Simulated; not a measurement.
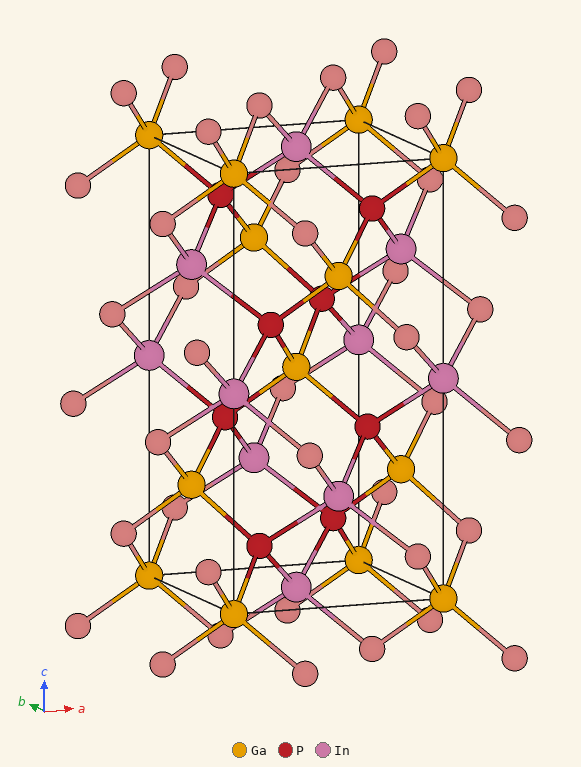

Structure drawing (ball-and-stick), viewed slightly off an axis. The conventional unit cell is drawn as a box. Every bond is drawn to its end, so some atoms lie outside the box, in fainter colours.

InGaP2, chalcopyrite, space group I-42d (No. 122), a = 5.691 Å, b = 5.691 Å, c = 11.284 Å, α = 90.00°, β = 90.00°, γ = 90.00°. The model was built from a structure type filled with these elements by a generator (whether the compound takes this form wasn't checked). Earlier steps of the study, as a rule a relaxation of our own, may have changed the cell and positions, so they can lie some per cent off the listed ones. The program was used for an electronic-structure calculation on it.

This one geometry was computed with an electronic-structure code (DFT, plane waves, PAW) at five levels of theory: PBE with spin-orbit coupling, PBE, PBE0, r2SCAN and HSE06. It was relaxed beforehand with r2SCAN.

> Which level gives the highest pressure at this volume, and what does that say about its equilibrium volume?

Highest: PBE with spin-orbit coupling (2.0 GPa) and PBE (2.0 GPa), which points to the largest equilibrium volume. Lowest, with the smallest volume: PBE0 (-0.1 GPa), r2SCAN (0.0 GPa) and HSE06 (0.1 GPa). Levels within 0.5 GPa of each other can't be told apart.

> How does the band gap change with the level of theory?

PBE with spin-orbit coupling: a gap of 1.09 eV, direct; PBE: a gap of 1.11 eV, direct; r2SCAN: a gap of 1.59 eV, direct; HSE06: a gap of 1.97 eV, direct; PBE0: a gap of 2.58 eV, direct.

> Collect the results in a table.

| level | cutoff (eV) | k-mesh of the run's cell | gap (eV) | pressure (GPa) |
| --- | --- | --- | --- | --- |
| PBE with spin-orbit coupling | 420 | 6×6×6 | 1.09 | 2.0 |
| PBE | 420 | 6×6×6 | 1.11 | 2.0 |
| PBE0 | 420 | 4×4×4 | 2.58 | -0.1 |
| r2SCAN | 500 | 6×6×6 | 1.59 | 0.0 |
| HSE06 | 420 | 4×4×4 | 1.97 | 0.1 |

Gaps are taken on the k-mesh or band path of each run.

Timing: 5 timed runs behind this (inputs of 8 atoms) took 16 s to 3.3 min of wall time each (median 74 s), on 4 threads of Arm Neoverse V1. For example: PBE band structure, 16 s; r2SCAN single point, 17 s; PBE0 single point, 3.3 min; HSE06 single point, 3.3 min. Launch command: `dft run input.yaml --threads 4 --pin off --max-ram 6451MiB --backend cpu --events-out ev --progress --plain --runs-dir out`. The times give a sense of scale, and aren't a controlled comparison. The hosts were shared with other jobs. The program was a development build.
